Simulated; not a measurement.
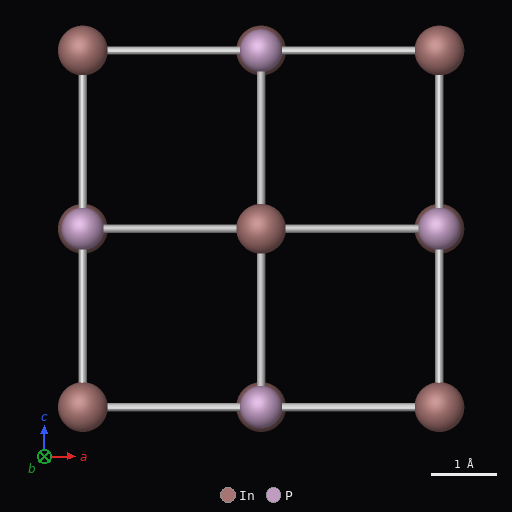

The crystal in a ball-and-stick representation, seen along the b axis. The conventional unit cell is outlined; an atom on or near a face, edge or corner is repeated at each equivalent position.

Cell constants: a = 5.540 Å, b = 5.540 Å, c = 5.540 Å, α = 90.00°, β = 90.00°, γ = 90.00°.

Connected in the drawing: In–P up to 3.24 Å (cut-off distances).

The composition is InP.

Lattice type?

Face-centred cubic.

Describe the coordination of P.

Each P has six In in an octahedral arrangement at about 2.8 Å.

Describe the bonded network.

The bonds build a three-dimensional framework.

The structure was taken from a textbook structure type filled with these elements (whether it is the usual form wasn't checked). It is drawn as it came out of a relaxation with DFT PBE, scalar-relativistic, plane waves, PAW.

Time and hardware: the PBE cell relaxation behind this (2 atoms in its input) took 31 s (wall time) on one thread of Intel Xeon 6975P-C (Granite Rapids), with a peak memory of 0.63 GiB. The host was shared, so the time is rough. The program was a development build.
